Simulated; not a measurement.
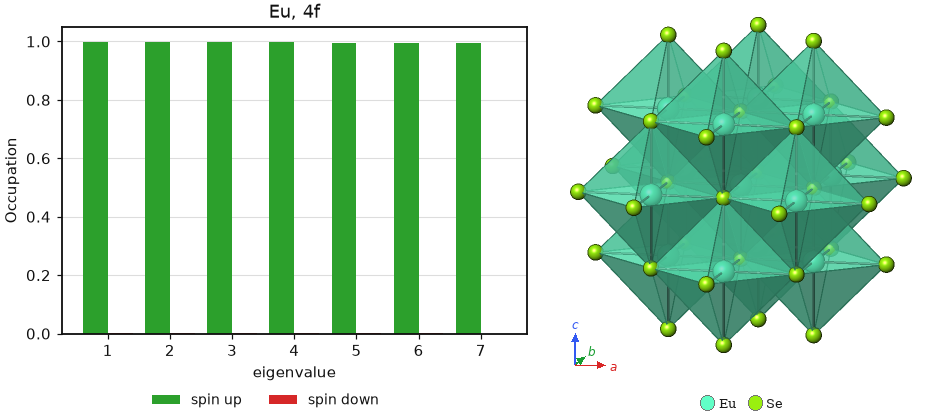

Eigenvalues of the local occupation matrix of the f shell (Löwdin-orthogonalised atomic projectors). The structure is drawn too. System: EuSe, space group Fm-3m (No. 225), 2 atoms in the cell. Computed with an electronic-structure code: DFT PBE+U, scalar-relativistic, plane waves, PAW, Ueff = 6 eV on Eu f, spin-polarised, 4×4×4 k mesh, Gaussian smearing of 0.05 eV.

Counting eigenvalues over 0.6 as filled, Eu has 7 filled f states (f⁷), 7 up and 0 down; the eigenvalues sum to 7.0.

The run may have settled in a state above the lowest, so this need not be the ground state. The k mesh is coarse for this system. Spin-orbit coupling is left out, which matters for Eu. Open shells can settle in several states, and this one need not be the lowest.

Time and hardware: the PBE+U single point behind this (2 atoms in its input) took 16 s on 4 threads of Intel Xeon at 2.7 GHz, with a peak memory of 0.42 GiB. The host was shared, so the time is rough. The program was a development build.
